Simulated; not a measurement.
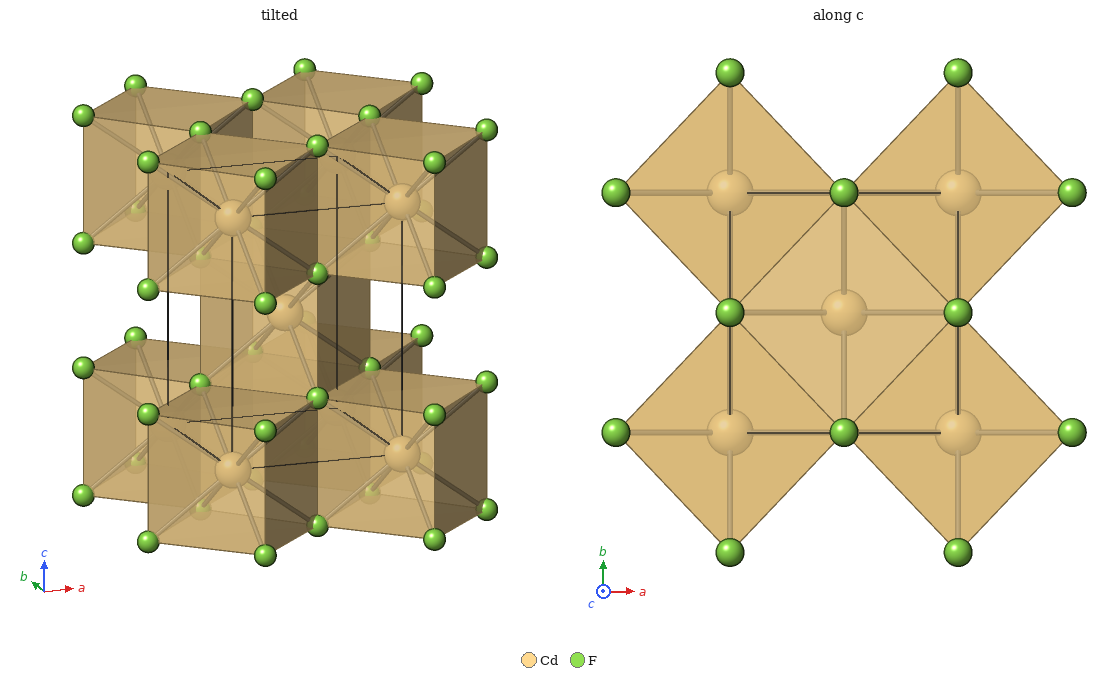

The image is a polyhedral drawing of a crystal, viewed slightly off an axis and along the c axis. The box is the conventional unit cell; atoms on or close to its faces, edges and corners are drawn wherever they repeat. Some neighbours outside the box are added.

CdF2, space group Immm (No. 71), a = 3.715 Å, b = 3.905 Å, c = 5.388 Å, α = 90.00°, β = 90.00°, γ = 90.00°. Its origin is a structure type filled with these elements by a generator (whether the compound takes this form wasn't checked). The cell was then strained or its atoms displaced on purpose. It went into a calculation with the program.

This one geometry was computed with an electronic-structure code (DFT, plane waves, PAW) at three levels of theory: HSE06, r2SCAN and PBE. It was relaxed with r2SCAN and then strained.

Q: Which level gives the highest pressure at this volume, and what does that say about its equilibrium volume?

A: Highest: PBE (5.6 GPa), which points to the largest equilibrium volume. Lowest, with the smallest volume: r2SCAN (0.2 GPa). Levels within 0.5 GPa of each other can't be told apart.

Q: How does the band gap change with the level of theory?

A: PBE: a gap of 3.10 eV, indirect; r2SCAN: a gap of 3.79 eV, indirect; HSE06: a gap of 5.21 eV, indirect.

Q: Collect the results in a table.

A:
| level | cutoff (eV) | k-mesh of the run's cell | gap (eV) | pressure (GPa) |
| --- | --- | --- | --- | --- |
| HSE06 | 420 | 6×6×6 | 5.21 | 1.9 |
| r2SCAN | 500 | 8×8×8 | 3.79 | 0.2 |
| PBE | 420 | 8×8×8 | 3.10 | 5.6 |

Gaps are taken on the k-mesh, the band path or extra points of each run.

Wall times with 3 atoms in the input: PBE single point, 2.3 s; r2SCAN single point, 5.3 s; HSE06 single point, 66 s. They ran on 4 threads of Arm Neoverse N1. Launch command: `dft run input.yaml --threads 4 --pin off --max-ram 4608MiB --backend cpu --events-out ev --progress --plain --runs-dir out`. This isn't a like-for-like benchmark. The hosts were shared, so the times are rough. The program was a development build.
